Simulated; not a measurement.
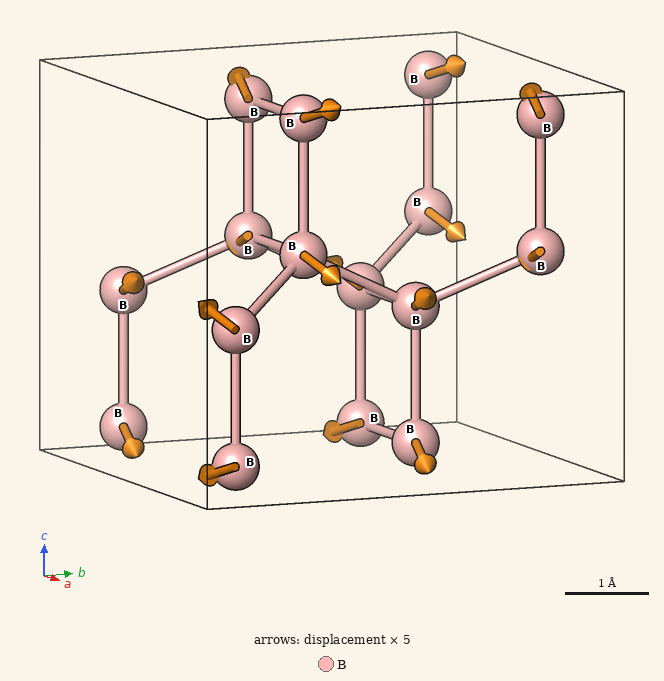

This is a relaxation of solid B (a generated structure, set up in Cmcm) (coarse preliminary run). The starting structure is drawn; orange arrows show the displacements (the part carried along by the change of the cell is left out), 5 times their true length.

The picture is a ball-and-stick view of the conventional cell (2 times the calculation's cell), seen slightly off an axis. Lengths and directions refer to the drawn axes.

Level of theory: DFT PBE, scalar-relativistic, plane waves, PAW. Set-up: plane-wave cutoff 420 eV; k-point mesh 4 × 4 × 4; occupations gaussian; smearing width 0.1 eV; no spin polarisation; cell and atoms relaxed; force threshold 0.04 eV/Å; at most 70 steps.

**What happened in the run?**

After 7 accepted moves (10 points after the start) the energy has fallen by 146 meV per atom. Largest force component: 1.6 eV/Å at the start, 0.0067 eV/Å at the end. Pressure: 18.19 GPa at the start and −0.07 GPa at the end. The line search rejected the trial step at point 5 of the run, counted from 0. The SCF was repeated twice at an unchanged geometry on a basis and grid sized afresh for the cell, which shifted the energy by 2.4 meV per atom at most. The largest moves relative to the cell, 0.17 Å, are those of B atoms. The drawn cell changes as follows: a 5.110 → 4.807 Å (−5.9 %), b 5.528 → 6.091 Å (+10.2 %), c 4.799 → 4.781 Å (−0.4 %); the volume changes by +3.3 %. Among the contacts that change: B–B 1.682 → 1.898 Å, B–B 1.681 → 1.775 Å, B–B 1.652 → 1.690 Å, B–B 1.706 → 1.673 Å. Bond angles that change, for instance: B–B–B 119.4° → 133.2°, B–B–B 120.8° → 107.6°, B–B–B 115.8° → 111.4°. The space group stays Cmcm (No. 63).

Limits of the set-up: the k-point mesh may be coarse for a cell with partly filled bands.

Run time: the PBE cell relaxation behind this (8 atoms in its input) took 22 s on one thread of Arm Neoverse V1, with a peak memory of 0.31 GiB. Launch command: `dft run input.yaml --threads 1 --pin off --max-ram 2560MiB --backend cpu --events-out ev --progress --plain --runs-dir out`. The host was shared, and the program was a development build.
